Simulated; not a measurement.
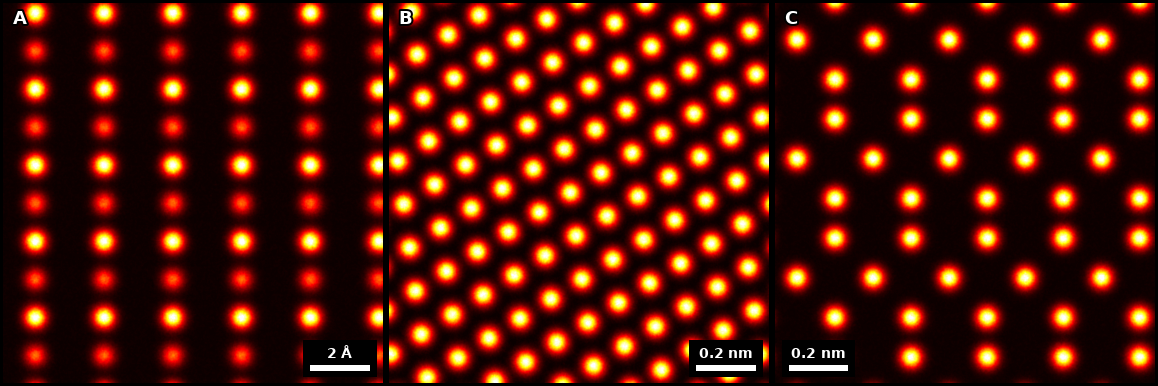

Three views of Si (P6/mmm, No. 191) along different zone axes. The image is simulated as a sum over atoms of Z^1.7, blurred by a 0.58 Å probe (no channelling). Shot noise was added. Model: coordinates from a relaxation with DFT, BLYP, plane waves (420 eV) with PAW, scalar-relativistic; the starting structure was generated, so it need not be a known form of this composition.

```
CELL_PARAMETERS angstrom
4.70545 0.00000 0.00000
-2.35273 4.07504 0.00000
0.00000 0.00000 2.60493
ATOMIC_POSITIONS crystal
Si 0.00000 0.00000 0.00000
Si 0.33333 0.66667 0.50000
Si 0.66667 0.33333 0.50000
```

Q: Match the panels to the zone axes [100], [201] and [210].

A is [210]: projected cell 2.35 × 2.60 Å, 90°, plane group p2mm. B is [201]: projected cell 1.26 × 1.50 Å, 115°, plane group c2mm. C is [100]: projected cell 2.60 × 4.08 Å, 90°, plane group p2mm.

The BLYP relaxation behind this (3 atoms in its input) needed 12 s (wall time) on 2 threads (processor not recorded). The program was a development build.
